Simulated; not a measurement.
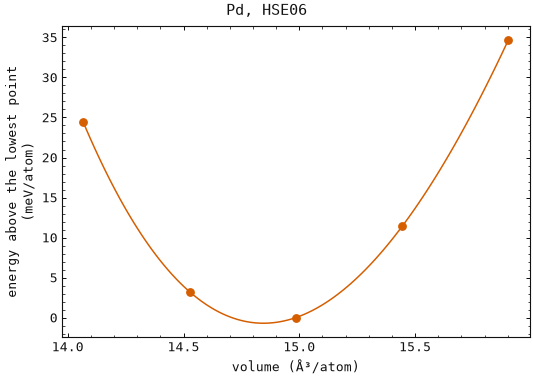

Calculation (development build): equation of state of a cubic crystal from periodic Kohn-Sham density functional theory without spin, third-order Birch-Murnaghan fit to the free energies; pressure corrected for the finite basis. Level: HSE06.

- structure type: fcc
- atoms in cell: 1
- space group number: 225
- lattice centring: face-centred primitive
- k mesh: 6×6×6
- occupation method: Fermi–Dirac
- occupation width: 0.1 eV
- wave cutoff: 600 eV
- datasets: hand-made PAW
- density tolerance: 1e-10 eV
- bands: 13
- density cutoff ratio: 4
- search for lower states: default
- exchange singularity: regularized

**Figure.** Energy above the lowest point against volume for Pd, space group Fm-3m (No. 225) (one of a set of cubic test structures, which need not be the stable phase).

A third-order Birch–Murnaghan fit gives V0 = 14.85 Å³/atom, B0 = 175 GPa and B′ = 5.6. The energy above the lowest point is 24.4 meV/atom at volume 14.07 Å³/atom and 34.7 meV/atom at 15.90 Å³/atom; the lowest computed point is at volume 14.98 Å³/atom (0.0 meV/atom).

Note: coarse k-mesh, values are not converged in k; no spin polarisation, a magnetic state may lie lower.
